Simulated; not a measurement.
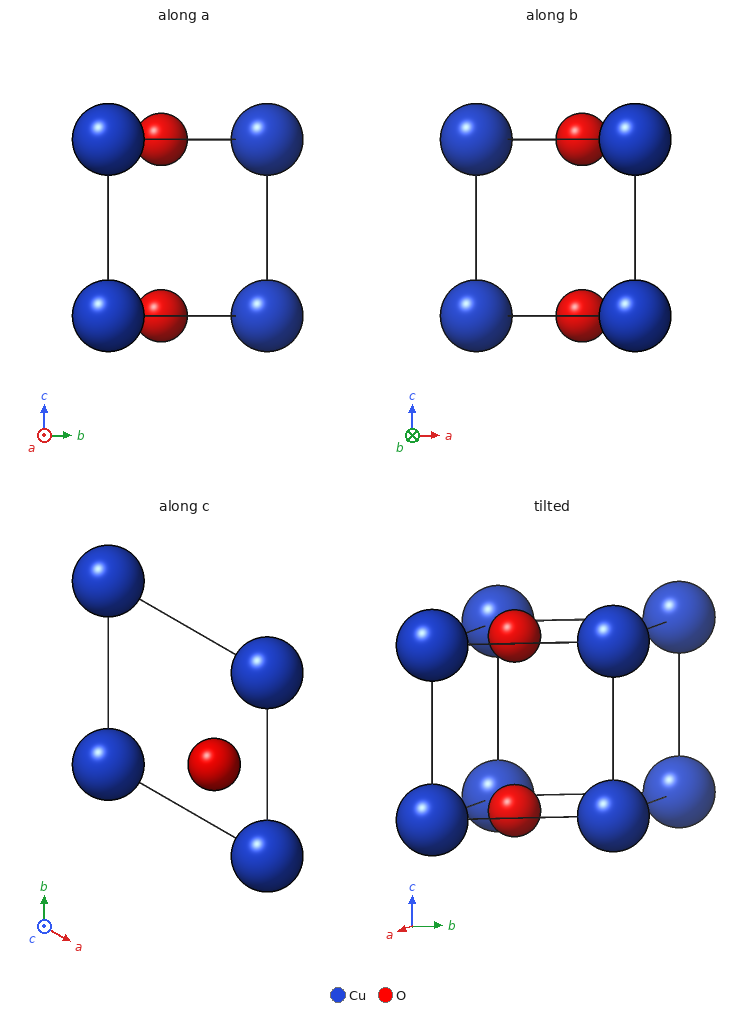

Crystal structure, spheres-only style, seen along the a axis, along the b axis, along the c axis and slightly off an axis. Thin lines show the conventional unit cell, with boundary atoms drawn in all their periodic places.

Lattice parameters: a = 3.1809 Å, b = 3.1809 Å, c = 3.0597 Å, α = 90.000°, β = 90.000°, γ = 120.000°.

Question: Set out the cell and atoms as a CIF with its space group and independent sites.

Answer:
```cif
data_structure
_symmetry_space_group_name_H-M 'P -6 m 2'
_symmetry_Int_Tables_number 187
_cell_length_a 3.1809
_cell_length_b 3.1809
_cell_length_c 3.0597
_cell_angle_alpha 90.000
_cell_angle_beta 90.000
_cell_angle_gamma 120.000
_cell_volume 26.81
loop_
_atom_site_label
_atom_site_type_symbol
_atom_site_symmetry_multiplicity
_atom_site_Wyckoff_symbol
_atom_site_fract_x
_atom_site_fract_y
_atom_site_fract_z
_atom_site_occupancy
Cu1 Cu 1 a 0.0000 0.0000 0.0000 1
O1 O 1 e 0.6667 0.3333 0.0000 1
```

The model was built from a structure type filled with these elements by a generator (whether the compound takes this form wasn't checked). Relaxation method: DFT PBE+D3(BJ), scalar-relativistic, plane waves, PAW.

Timing: the PBE+D3(BJ) cell relaxation behind this (2 atoms in its input) needed 57 s on one thread of Intel Xeon Platinum 8259CL (Skylake/Cascade Lake), with a peak memory of 0.67 GiB. Launch command: `dft run input.yaml --threads 1 --pin off --max-ram 2560MiB --backend cpu --events-out ev --progress --plain --runs-dir out`. The host was shared, and the program was a development build.
